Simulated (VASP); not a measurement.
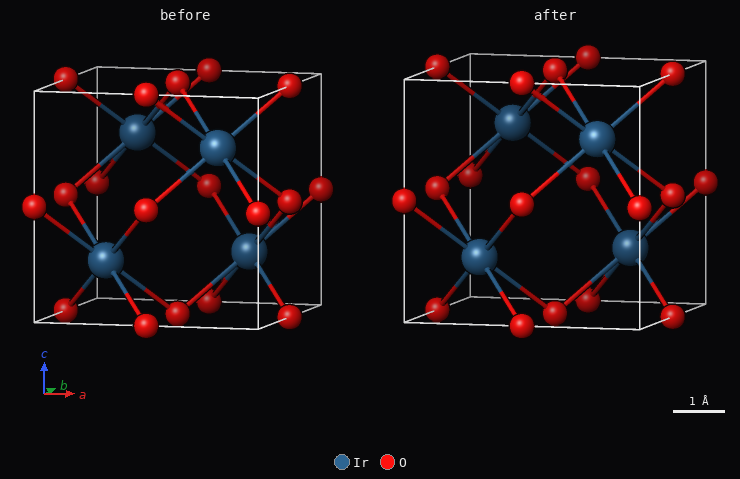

The structure of solid Ir2O3 (a generated structure, set up in Pn-3m) before (left) and after (right) a relaxation, at one scale.

The picture is a ball-and-stick view of the cell of the calculation, seen slightly off an axis.

The run lets cell and atoms move.

Method: Kohn-Sham DFT of a periodic cell, PBE, VASP PAW PBE potentials, recommended (VASP).

Input
```
  PREC = Accurate
  ENCUT = 600
  EDIFF = 1E-7
  ISMEAR = 0
  SIGMA = 0.15
  LREAL = False
  LASPH = True
  NELM = 150
  ALGO = Fast
  ISIF = 3
  LWAVE = False
  LCHARG = False
  ISPIN = 2
  MAGMOM = 1 1 1 1 0 0 0 0 0 0
  LORBIT = 11
  LMAXMIX = 4
  GGA = PE
  IBRION = 2
  NSW = 36
  EDIFFG = -0.08
```

Launched with:
```bash
cat potpaw_PBE.64/Ir/POTCAR potpaw_PBE.64/O/POTCAR > POTCAR
mpirun -np 1 vasp_std > vasp.out
```

What changed between the two?

No atom moves by more than 0.005 Å relative to the cell. The drawn cell changes as follows: a = b = c 4.586 → 4.821 Å (+5.1 %); the volume changes by +16.2 %. Some distances before and after: Ir–O 1.986 → 2.088 Å. The space group stays Pn-3m (No. 224). The energy falls by 222 meV per atom in 3 geometry steps. All forces vanish by symmetry, so only the cell relaxes. The pressure goes from 54.05 to −0.81 GPa. At step 1 the optimiser overshot: the energy rose above the start, and later steps came back. The volume changes by over a tenth within one run on a fixed set of plane waves, so the end point should be relaxed again from the new cell. It ran on 1 thread of Intel(R) Xeon(R) Platinum 8488C (Sapphire Rapids), on a shared host.

Timing: the PBE cell relaxation behind this (10 atoms in its input) took 3.5 min (wall time) on one MPI rank of Intel Xeon Platinum 8488C (Sapphire Rapids). The machine was shared, so the time is rough.
